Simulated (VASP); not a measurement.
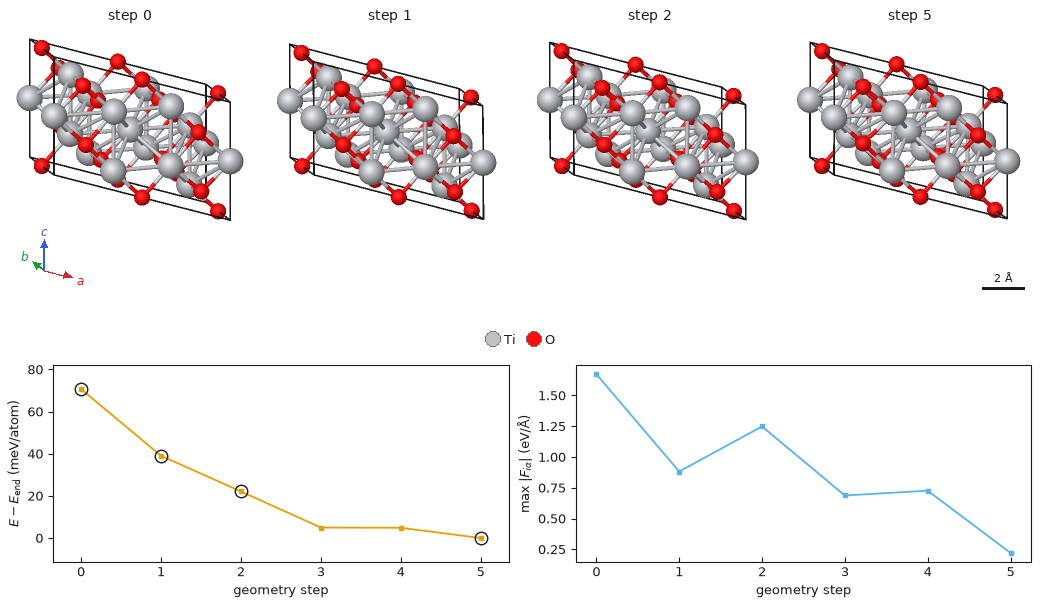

Frames of a relaxation of solid TiO (a generated structure, set up in C2/m), marked on the history of the run. A ball-and-stick model of the conventional cell (2 times the calculation's cell), seen slightly off an axis. Lengths and directions refer to the drawn axes.

The run lets cell and atoms move.

Method: VASP 6.6.1, Kohn-Sham DFT of a periodic cell, LDA, VASP PAW LDA potentials, recommended.

Input
```
SYSTEM = TiO
  PREC = Accurate
  ENCUT = 600
  EDIFF = 1E-7
  ISMEAR = 1
  SIGMA = 0.2
  LREAL = .False.
  LASPH = .True.
  NELM = 80
  ALGO = Fast
  ISIF = 3
  LWAVE = .False.
  LCHARG = .False.
  IBRION = 2
  NSW = 60
  EDIFFG = -0.01
  KPAR = 8
```

Command:
```bash
cat potpaw_LDA.64/Ti_sv/POTCAR potpaw_LDA.64/O/POTCAR > POTCAR
mpirun -np 8 vasp_std > vasp.out
```

Question: What happens along the run?

Answer: The run was cut off at its time limit before it had confirmed the relaxation, so the last structure need not be the relaxed one. The largest moves relative to the cell, 0.17 Å, are those of O atoms. Largest moves by element: O 0.17 Å, Ti 0.05 Å. Cell: a 9.340 → 9.155 Å (−2.0 %), b 4.142 → 4.087 Å (−1.3 %), c 5.855 → 5.700 Å (−2.6 %), β 107.5° → 107.2°. Volume −5.7 %. Among the contacts that change: O–Ti 2.229 → 2.012 Å, O–Ti 1.947 → 2.062 Å, O–Ti 2.165 → 2.059 Å, Ti–Ti 2.887 → 2.782 Å. Among the angles between lasting bonds that change: Ti–O–Ti 88.6° → 94.6°, Ti–O–Ti 92.6° → 86.8°, Ti–O–Ti 167.9° → 173.1°. The space group stays C2/m (No. 12). Over 5 geometry steps the energy falls by 70.7 meV per atom. The largest force component goes from 1.7 to 0.22 eV/Å. Pressure: −11.10 GPa at the start and −0.56 GPa at the end. It ran on 8 threads of Intel(R) Xeon(R) Platinum 8259CL CPU @ 2.50GHz (Skylake/Cascade Lake), on a shared host. From step 0 to 1: O atoms move most (0.09 Å), volume −10.4 %, energy −31.6 meV per atom. From step 1 to 2: O atoms move most (0.04 Å), volume +4.0 %, energy −17.0 meV per atom. From step 2 to 5: O atoms move most (0.11 Å), volume +1.2 %, energy −22.1 meV per atom.

| step | E − E(0), meV/atom | largest force component, eV/Å | pressure, GPa | volume, Å³/atom |
| --- | --- | --- | --- | --- |
| 0 | 0.00 | 1.6728 | -11.10 | 10.799 |
| 1 | -31.61 | 0.8824 | 15.47 | 9.671 |
| 2 | -48.56 | 1.2483 | 3.96 | 10.063 |
| 3 | -65.71 | 0.6876 | -0.13 | 10.181 |
| 4 | -65.82 | 0.7266 | -0.37 | 10.191 |
| 5 | -70.68 | 0.2213 | -0.56 | 10.185 |

The LDA cell relaxation behind this (10 atoms in its input) was stopped at its time limit after 1.8 h of wall time on 8 MPI ranks of Intel Xeon Platinum 8259CL (Skylake/Cascade Lake). The machine was shared with other jobs, which can slow a run.
